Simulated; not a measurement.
Run report: GaP4, geometry relaxation (part 3 of 3)

Continued. System: GaP4 (Cmmm, 5 atoms in the cell). Method: DFT PBE, scalar-relativistic, plane waves, PAW, no spin polarisation; cutoff 420 eV, 10×10×8 k-mesh, Gaussian smearing of 0.1 eV. The structure was made by a generator, so it may or may not be a known phase.

Geometry of the input (Å; fractional positions):
```
2.2839  -3.5631  0.0000
2.2839  3.5631  0.0000
0.0000  0.0000  5.8163
Ga 0.5000  0.5000  0.0000
P  0.8049  0.1951  0.6920
P  0.1951  0.8049  0.6920
P  0.1951  0.8049  0.3080
P  0.8049  0.1951  0.3080
```

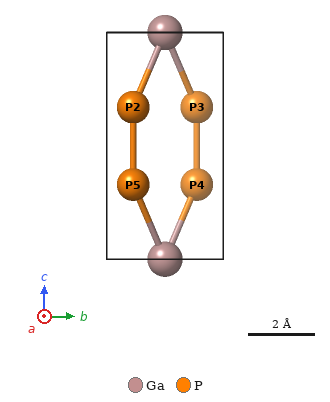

Fig. 1: The geometry at step 22 of the log (ball-and-stick view of the cell of the calculation, along the a axis; atoms are numbered from 1 in the order of the input).

Trajectory as extended XYZ, continued
```
5
Lattice="2.3696 -3.1782 0.0000 2.3696 3.1782 0.0000 0.0000 0.0000 6.2342" Properties=species:S:1:pos:R:3:forces:R:3 step=14 energy=-6804.19075 pressure_GPa=-0.01
Ga    2.3696    0.0000    0.0000    0.0000   0.0000   0.0000
P     2.3696   -1.8495    4.2215    0.0000  -0.0002   0.0091
P     2.3696    1.8495    4.2215    0.0000   0.0002   0.0091
P     2.3696    1.8495    2.0126    0.0000   0.0002  -0.0091
P     2.3696   -1.8495    2.0126    0.0000  -0.0002  -0.0091
5
Lattice="2.3724 -3.1362 0.0000 2.3724 3.1362 0.0000 0.0000 0.0000 6.3258" Properties=species:S:1:pos:R:3:forces:R:3 step=15 energy=-6804.19375 pressure_GPa=0.12
Ga    2.3724    0.0000    0.0000    0.0000   0.0000   0.0000
P     2.3724   -1.8227    4.2642    0.0000   0.0190   0.0937
P     2.3724    1.8227    4.2642    0.0000  -0.0190   0.0937
P     2.3724    1.8227    2.0616    0.0000  -0.0190  -0.0937
P     2.3724   -1.8227    2.0616    0.0000   0.0190  -0.0937
5
Lattice="2.3939 -2.9765 0.0000 2.3939 2.9765 0.0000 0.0000 0.0000 6.5946" Properties=species:S:1:pos:R:3:forces:R:3 step=16 energy=-6804.25906 pressure_GPa=0.66
Ga    2.3939    0.0000    0.0000    0.0000   0.0000   0.0000
P     2.3939   -1.7150    4.3886    0.0000   0.0542   0.6444
P     2.3939    1.7150    4.3886    0.0000  -0.0542   0.6444
P     2.3939    1.7150    2.2060    0.0000  -0.0542  -0.6444
P     2.3939   -1.7150    2.2060    0.0000   0.0542  -0.6444
5
Lattice="2.4257 -2.8030 0.0000 2.4257 2.8030 0.0000 0.0000 0.0000 6.6128" Properties=species:S:1:pos:R:3:forces:R:3 step=17 energy=-6804.49218 pressure_GPa=0.19
Ga    2.4257    0.0000    0.0000    0.0000   0.0000   0.0000
P     2.4257   -1.5987    4.4433    0.0000   0.0928   0.1695
P     2.4257    1.5987    4.4433    0.0000  -0.0928   0.1695
P     2.4257    1.5987    2.1695    0.0000  -0.0928  -0.1695
P     2.4257   -1.5987    2.1695    0.0000   0.0928  -0.1695
5
Lattice="2.4427 -2.6293 0.0000 2.4427 2.6293 0.0000 0.0000 0.0000 6.7807" Properties=species:S:1:pos:R:3:forces:R:3 step=18 energy=-6804.62967 pressure_GPa=1.24
Ga    2.4427    0.0000    0.0000    0.0000   0.0000   0.0000
P     2.4427   -1.4832    4.5493    0.0000   0.2808   0.2067
P     2.4427    1.4832    4.5493    0.0000  -0.2808   0.2067
P     2.4427    1.4832    2.2314    0.0000  -0.2808  -0.2067
P     2.4427   -1.4832    2.2314    0.0000   0.2808  -0.2067
5
Lattice="2.4472 -2.4565 0.0000 2.4472 2.4565 0.0000 0.0000 0.0000 6.9959" Properties=species:S:1:pos:R:3:forces:R:3 step=19 energy=-6804.63479 pressure_GPa=2.07
Ga    2.4472    0.0000    0.0000    0.0000   0.0000   0.0000
P     2.4472   -1.3266    4.6967    0.0000   0.0278  -0.0051
P     2.4472    1.3266    4.6967    0.0000  -0.0278  -0.0051
P     2.4472    1.3266    2.2992    0.0000  -0.0278   0.0051
P     2.4472   -1.3266    2.2992    0.0000   0.0278   0.0051
5
Lattice="2.3933 -2.5401 0.0000 2.3933 2.5401 0.0000 0.0000 0.0000 7.0392" Properties=species:S:1:pos:R:3:forces:R:3 step=20 energy=-6804.63058 pressure_GPa=0.41 accepted=F
Ga    2.3933    0.0000    0.0000    0.0000   0.0000   0.0000
P     2.3933   -1.3610    4.7250    0.0000  -0.3198  -0.1248
P     2.3933    1.3610    4.7250    0.0000   0.3198  -0.1248
P     2.3933    1.3610    2.3142    0.0000   0.3198   0.1248
P     2.3933   -1.3610    2.3142    0.0000  -0.3198   0.1248
5
Lattice="2.4507 -2.4975 0.0000 2.4507 2.4975 0.0000 0.0000 0.0000 6.9991" Properties=species:S:1:pos:R:3:forces:R:3 step=21 energy=-6804.66324 pressure_GPa=0.65
Ga    2.4507    0.0000    0.0000    0.0000   0.0000   0.0000
P     2.4507   -1.3516    4.6953    0.0000  -0.0283  -0.0526
P     2.4507    1.3516    4.6953    0.0000   0.0283  -0.0526
P     2.4507    1.3516    2.3038    0.0000   0.0283   0.0526
P     2.4507   -1.3516    2.3038    0.0000  -0.0283   0.0526
5
Lattice="2.4507 -2.5644 0.0000 2.4507 2.5644 0.0000 0.0000 0.0000 6.9024" Properties=species:S:1:pos:R:3:forces:R:3 step=22 energy=-6804.68095 pressure_GPa=0.24
Ga    2.4507    0.0000    0.0000    0.0000   0.0000   0.0000
P     2.4507   -1.4008    4.6286    0.0000  -0.0624  -0.0002
P     2.4507    1.4008    4.6286    0.0000   0.0624  -0.0002
P     2.4507    1.4008    2.2738    0.0000   0.0624   0.0002
P     2.4507   -1.4008    2.2738    0.0000  -0.0624   0.0002
5
Lattice="2.4503 -2.5579 0.0000 2.4503 2.5579 0.0000 0.0000 0.0000 6.9407" Properties=species:S:1:pos:R:3:forces:R:3 step=23 energy=-6804.68246 pressure_GPa=0.06
Ga    2.4503    0.0000    0.0000    0.0000   0.0000   0.0000
P     2.4503   -1.4012    4.6526    0.0000   0.0177  -0.0303
P     2.4503    1.4012    4.6526    0.0000  -0.0177  -0.0303
P     2.4503    1.4012    2.2881    0.0000  -0.0177   0.0303
P     2.4503   -1.4012    2.2881    0.0000   0.0177   0.0303
5
Lattice="2.4493 -2.5671 0.0000 2.4493 2.5671 0.0000 0.0000 0.0000 6.9430" Properties=species:S:1:pos:R:3:forces:R:3 step=24 energy=-6804.68279 pressure_GPa=-0.04
Ga    2.4493    0.0000    0.0000    0.0000   0.0000   0.0000
P     2.4493   -1.4066    4.6492    0.0000  -0.0067   0.0073
P     2.4493    1.4066    4.6492    0.0000   0.0067   0.0073
P     2.4493    1.4066    2.2938    0.0000   0.0067  -0.0073
P     2.4493   -1.4066    2.2938    0.0000  -0.0067  -0.0073
5
Lattice="2.4502 -2.5635 0.0000 2.4502 2.5635 0.0000 0.0000 0.0000 6.9434" Properties=species:S:1:pos:R:3:forces:R:3 step=25 energy=-6804.68290 pressure_GPa=-0.01
Ga    2.4502    0.0000    0.0000    0.0000   0.0000   0.0000
P     2.4502   -1.4041    4.6504    0.0000   0.0000  -0.0029
P     2.4502    1.4041    4.6504    0.0000   0.0000  -0.0029
P     2.4502    1.4041    2.2929    0.0000   0.0000   0.0029
P     2.4502   -1.4041    2.2929    0.0000   0.0000   0.0029
5
Lattice="2.4502 -2.5635 0.0000 2.4502 2.5635 0.0000 0.0000 0.0000 6.9434" Properties=species:S:1:pos:R:3:forces:R:3 step=26 energy=-6804.71976 pressure_GPa=0.55
Ga    2.4502    0.0000    0.0000    0.0000   0.0000   0.0000
P     2.4502   -1.4041    4.6504    0.0000   0.0014  -0.0129
P     2.4502    1.4041    4.6504    0.0000  -0.0014  -0.0129
P     2.4502    1.4041    2.2929    0.0000  -0.0014   0.0129
P     2.4502   -1.4041    2.2929    0.0000   0.0014   0.0129
5
Lattice="2.4541 -2.5595 0.0000 2.4541 2.5595 0.0000 0.0000 0.0000 7.0057" Properties=species:S:1:pos:R:3:forces:R:3 step=27 energy=-6804.72423 pressure_GPa=0.13
Ga    2.4541    0.0000    0.0000    0.0000   0.0000   0.0000
P     2.4541   -1.3995    4.6814    0.0000   0.0070  -0.0111
P     2.4541    1.3995    4.6814    0.0000  -0.0070  -0.0111
P     2.4541    1.3995    2.3243    0.0000  -0.0070   0.0111
P     2.4541   -1.3995    2.3243    0.0000   0.0070   0.0111
5
Lattice="2.4573 -2.5556 0.0000 2.4573 2.5556 0.0000 0.0000 0.0000 7.0369" Properties=species:S:1:pos:R:3:forces:R:3 step=28 energy=-6804.72469 pressure_GPa=-0.03
Ga    2.4573    0.0000    0.0000    0.0000   0.0000   0.0000
P     2.4573   -1.3948    4.6953    0.0000   0.0018   0.0011
P     2.4573    1.3948    4.6953    0.0000  -0.0018   0.0011
P     2.4573    1.3948    2.3416    0.0000  -0.0018  -0.0011
P     2.4573   -1.3948    2.3416    0.0000   0.0018  -0.0011
5
Lattice="2.4558 -2.5552 0.0000 2.4558 2.5552 0.0000 0.0000 0.0000 7.0365" Properties=species:S:1:pos:R:3:forces:R:3 step=29 energy=-6804.72471 pressure_GPa=0.01
Ga    2.4558    0.0000    0.0000    0.0000   0.0000   0.0000
P     2.4558   -1.3942    4.6952    0.0000  -0.0014   0.0007
P     2.4558    1.3942    4.6952    0.0000   0.0014   0.0007
P     2.4558    1.3942    2.3413    0.0000   0.0014  -0.0007
P     2.4558   -1.3942    2.3413    0.0000  -0.0014  -0.0007
5
Lattice="2.4558 -2.5552 0.0000 2.4558 2.5552 0.0000 0.0000 0.0000 7.0365" Properties=species:S:1:pos:R:3:forces:R:3 step=30 energy=-6804.72494 pressure_GPa=0.02
Ga    2.4558    0.0000    0.0000    0.0000   0.0000   0.0000
P     2.4558   -1.3942    4.6952    0.0000  -0.0014   0.0007
P     2.4558    1.3942    4.6952    0.0000   0.0014   0.0007
P     2.4558    1.3942    2.3413    0.0000   0.0014  -0.0007
P     2.4558   -1.3942    2.3413    0.0000  -0.0014  -0.0007
```

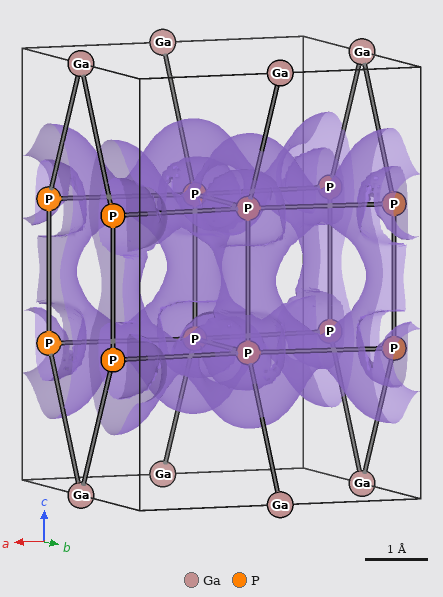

Fig. 2: Isosurface of the electron localisation function at 0.7 (purple), seen at an oblique angle. Only the valence region is drawn (cores and ρ < 0.01 e/Å³ removed). Sticks mark near contacts. The outline is the cell set on symmetry axes. Values along some short contacts: P–P (2.32 Å): the ELF peaks at about 0.90 between the atoms (a shared electron pair). Ga–P (2.72 Å): the ELF is about 0.50 at the midpoint. In a PAW calculation such maps are meaningful between the atoms, not at the nuclei.

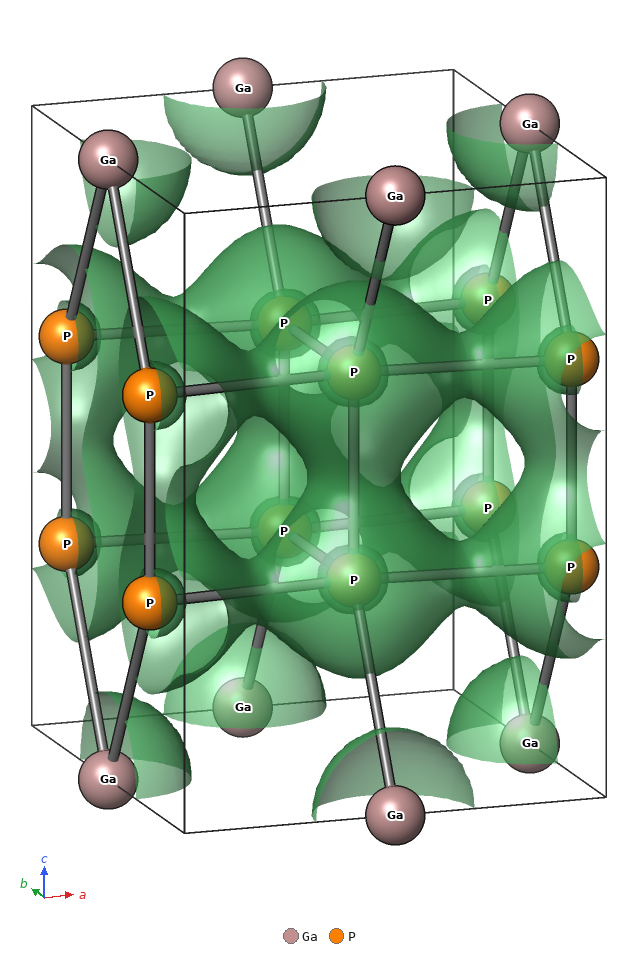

Fig. 3: Isosurface of the valence electron density at 0.4 e/Å³ (green), seen slightly off an axis. Sticks mark near contacts. The outline is the cell set on symmetry axes. At this value the density is joined into sheets; it holds about 65 % of the electrons treated as valence (semicore included). It is pinched off along the Ga–P (2.72 Å) contacts. On the grid the lowest density along these lines, outside the cores, is 0.64 e/Å³ (P–P, 2.32 Å), 0.27 e/Å³ (Ga–P, 2.72 Å) and 0.49 e/Å³ (P–P, 2.47 Å).

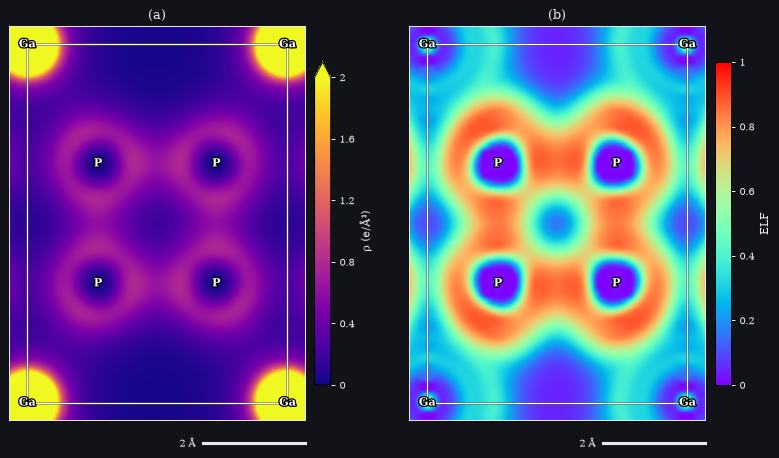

Fig. 4: (a) valence charge density (pseudo); (b) ELF on the (100) plane of the conventional cell. Atoms in the plane: Ga and P. P–P (2.32 Å): ρ is about 0.64 e/Å³ halfway, a local maximum along the line; the ELF peaks at about 0.90 between the atoms (a covalent bond). Ga–P (2.72 Å): ρ at the midpoint is about 0.28 e/Å³; the ELF is about 0.50 at the midpoint. Away from the nuclei the density in this plane falls to 0.03 e/Å³ at its lowest. The strong features right at Ga lie inside the PAW spheres (semicore, d or f shells) and say nothing about bonding.

Results in brief

```tsv
quantity	value
outcome	converged
space group (tolerance 0.01 Å)	Cmmm (65)
electrons treated	33
free energy	−6804.7249 eV
Fermi energy	8.932 eV
gap on the k-point mesh	none (metallic)
pressure	0.02 GPa
final volume	88.31 Å³
largest force (length of the vector) at the end	0.002 eV/Å
final cell	a = 3.544 Å, b = 3.544 Å, c = 7.036 Å, α = 90.00°, β = 90.00°, γ = 92.27°
hardware	1 thread of Arm Neoverse V1, 24 GiB of memory available, shared host
wall time	14 min
peak memory	0.56 GiB
```
